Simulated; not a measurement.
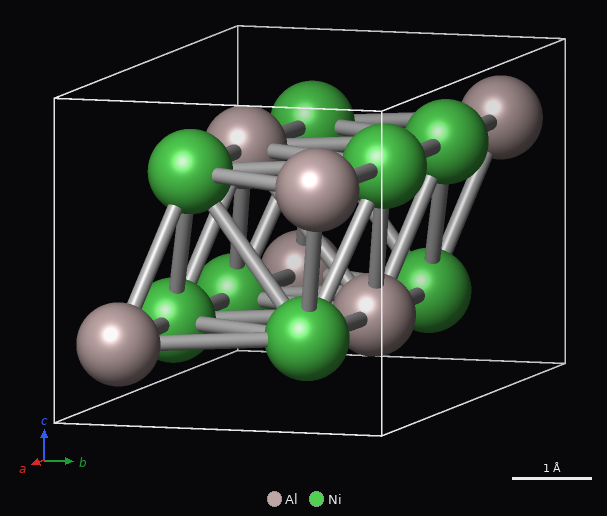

This ball-and-stick model is shown slightly off an axis. Thin lines show the conventional unit cell, with boundary atoms drawn in all their periodic places. Cell: a = 7.74 Å, b = 4.36 Å, c = 4.16 Å, α = 90.00°, β = 90.00°, γ = 90.00°.

The model was built from a structure type filled with these elements by a generator (whether the compound takes this form wasn't checked). Earlier steps of the study may have refined or changed the cell and positions. It went into a calculation with the program.

What can be read from this drawing?

Answer. The material is AlNi$_{2}$. Space group: Cmcm (No. 63). Lattice: base-centred orthorhombic. Counting shared atoms by their share gives 4 Al, 8 Ni, or 12 atoms. The Al atoms are each bonded to ten Ni and two Al in a distorted anticuboctahedral arrangement (about 2.5 to 2.6 Å to Ni, 2.7 Å to Al). The coordination shell of Ni holds seven Ni and five Al in an anticuboctahedral arrangement (about 2.5 to 2.6 Å to Ni, 2.5 to 2.6 Å to Al). The bonds build a three-dimensional framework.

Electronic-structure method: DFT r2SCAN, scalar-relativistic, plane waves, PAW. Parameters: a basis cut at 500 eV, k-points about 0.17 Å⁻¹ apart, Gaussian smearing of 0.1 eV, no spin polarisation (a spin-restricted run, not always the ground state).

Does it come out as a metal, or with a gap?

Answer. No gap: in this calculation bands cross the Fermi level.

What are the atomic charges by Bader's partition?

Answer. Al +1.78 e; Ni -0.89 e.

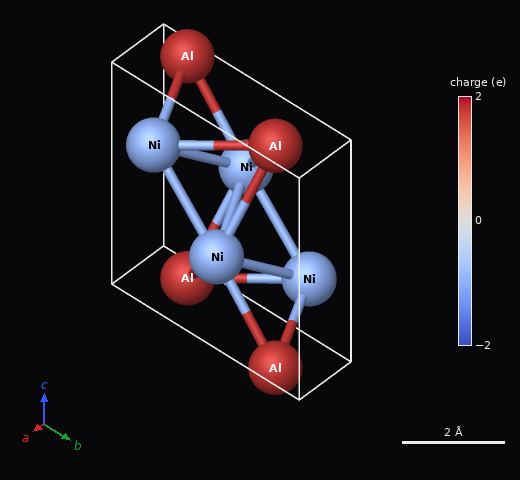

The atoms coloured by those charges. The run's cell of 6 atoms is drawn in a reduced setting, so axes and origin can differ from the first picture.

Is the structure relaxed at this level of theory?

Answer. No. The largest force is 0.05 eV/Å, on Ni. The pressure is -6.0 GPa, so the cell would contract.

The r2SCAN single point behind this (6 atoms in its input) took 77 s of wall time on 4 threads of Arm Neoverse V1, with a peak memory of 1.3 GiB. Command: `dft run input.yaml --threads 4 --pin off --max-ram 8192MiB --backend cpu --events-out ev --progress --plain --runs-dir out`. The host was shared, so the time is rough. The program was a development build.
